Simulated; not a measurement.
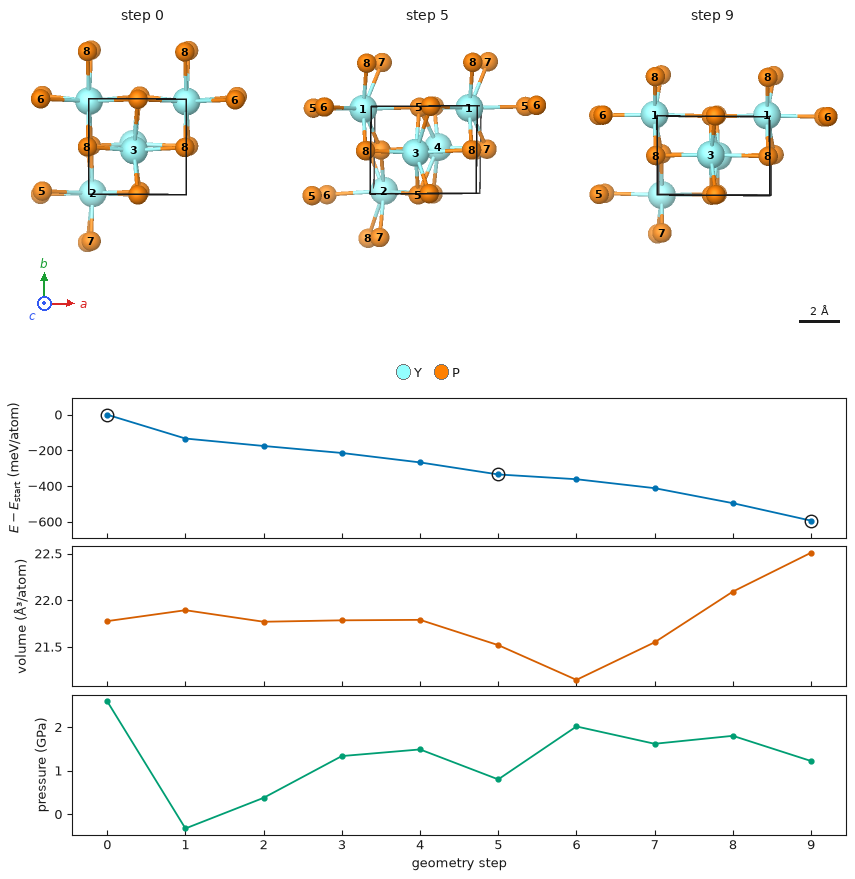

Frames of a relaxation of a crystal of YP (a generated structure, set up in P1) (coarse preliminary run), marked on the history of the run. The picture is a ball-and-stick view of the cell of the calculation, seen along the c axis.

These are results of DFT PBE, scalar-relativistic, plane waves, PAW, not measurements.

The input:
```yaml
crystal:
  lattice:
    - [4.9902801865, -0.0126983039, -0.0128001926]
    - [-0.0126983039, 4.8944555663, 0.0164740004]
    - [-0.0181746957, 0.0233910499, 7.1326457616]
  atoms:
    - { symbol: "Y", position: [0.0021807652, -0.0251482256, 0.4904789805] }
    - { symbol: "Y", position: [0.0394473215, 0.009480682, 0.0172804026] }
    - { symbol: "Y", position: [0.4646504365, 0.4606580284, 0.5103580887] }
    - { symbol: "Y", position: [0.4558357375, 0.5280707184, 0.007480579] }
    - { symbol: P, position: [0.5234728498, 1.0296676988, 0.2790100191] }
    - { symbol: P, position: [0.5044143837, 0.9955613775, 0.8009727259] }
    - { symbol: P, position: [0.0239318066, 0.5079971364, 0.1755520796] }
    - { symbol: P, position: [-0.013933301, 0.4937125842, 0.7188671246] }
basis:
  ecutwfc: 420
kpoints:
  mp_grid: { grid: [4, 4, 4] }
hamiltonian:
  xc: pbe
scf:
  occupations: { method: gaussian, width: 0.2 }
  lower_state_search: "off"
output:
  forces: true
  stress: true
  eigenvalues: true
relax:
  adjacent_minimum: "off"
  f_tol: 0.025
  max_steps: 60
  cell: { stress_tol: 0.25 }
```

Command:
```bash
dft run input.yaml --threads 1 --pin off --max-ram 2048MiB --backend cpu --events-out ev --progress --plain --runs-dir out
```

Describe the path.

The run was cut off at its time limit before the relaxation converged, so the last structure is only a point on the way. Y2 moves most relative to the cell: 0.94 Å roughly along −c. Largest moves by element: Y 0.94 Å, P 0.73 Å. Cell: a 4.990 → 5.762 Å (+15.5 %), b 4.895 → 4.046 Å (−17.3 %), c 7.133 → 7.727 Å (+8.3 %), α 89.6° → 90.1°, β 90.3° → 91.4°, γ 90.3° → 90.6°. Volume +3.4 %. Near-neighbour distances that change, for instance: Y2–P5 3.190 → 4.863 Å, Y4–P8 3.117 → 4.778 Å, Y1–P6 3.338 → 4.754 Å, Y2–P5 (another image) 3.047 → 4.384 Å. Near contacts open: Y1–P6 (3.34 → 4.52 Å), Y1–P6 (3.34 → 4.75 Å), Y2–P5 (3.05 → 4.38 Å), Y2–P5 (3.19 → 4.86 Å). Among the angles between lasting bonds that change: Y2–P6–Y2 116.3° → 169.8°, P6–Y2–P6 116.3° → 169.8°, Y1–P5–Y1 116.9° → 170.3°. The space group stays P1 (No. 1). After 9 geometry steps the energy has fallen by 594 meV per atom. Largest force component: 3.6 eV/Å at the start, 0.8 eV/Å at the end. Pressure: 2.59 GPa at the start and 1.22 GPa at the end. The run took 4.8 min on 1 thread of Arm Neoverse V2, on a shared host, peak memory 0.53 GiB. From step 0 to 5: Y4 moves most (0.85 Å), volume −1.2 %, energy −335 meV per atom. From step 5 to 9: Y and P atoms move most (0.62 Å), volume +4.6 %, energy −259 meV per atom.

```
step  E − E(0), meV/atom  largest force component, eV/Å  pressure, GPa  volume, Å³/atom
   0                0.00                         3.5790           2.59           21.776
   1             -133.59                         0.7613          -0.33           21.893
   2             -175.37                         0.4022           0.38           21.769
   3             -214.56                         0.4195           1.34           21.785
   4             -267.56                         0.4965           1.49           21.790
   5             -335.03                         0.5931           0.80           21.519
   6             -361.80                         0.8422           2.02           21.147
   7             -411.93                         0.2842           1.62           21.549
   8             -496.10                         0.7343           1.80           22.093
   9             -594.15                         0.8036           1.22           22.509
```
